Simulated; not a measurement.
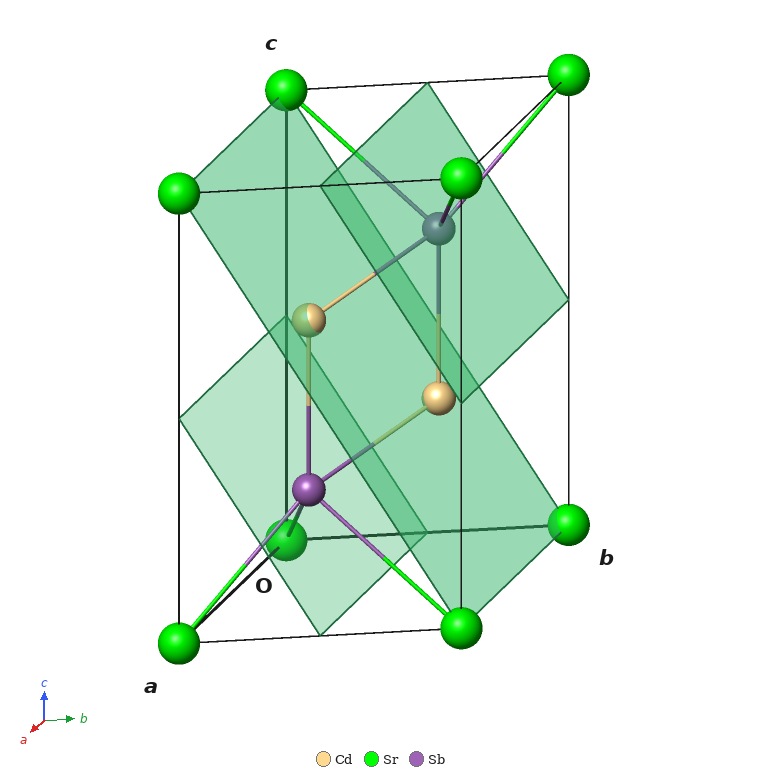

Every member of one family of equally spaced planes, hx + ky + lz = a whole number, that cuts the unit cell is shaded (one member passes through the origin O, touching the cell only at an edge or corner). Crystal: SrCd₂Sb₂, the end point of a relaxation with DFT, PAW plane waves, pbe, spin-orbit; the starting structure was generated, so it need not be a known form of this composition. The drawing is computed from the coordinates (standard cell, symmetry found to 0.002 Å).

a = 4.775 Å, b = 4.775 Å, c = 8.188 Å, α = 90.00°, β = 90.00°, γ = 120.00°.

What are the Miller indices?

Answer. (0 2 2), in four indices (0 2 −2 2); the opposite sign names the same planes. The member next to the origin meets the axes a never, b at 1/2, c at 1/2.

What is the spacing?

Answer. d = 1.846 Å.

Which atoms of the cell lie in these planes (within 0.03 Å)?

Answer. The Sr atom.

The run behind this (5 atoms in its input) took 3.6 min of wall time on 2 threads of Intel Xeon Platinum 8375C (Ice Lake), with a peak memory of 1.2 GiB. The host was shared with other jobs. The program was a development build.
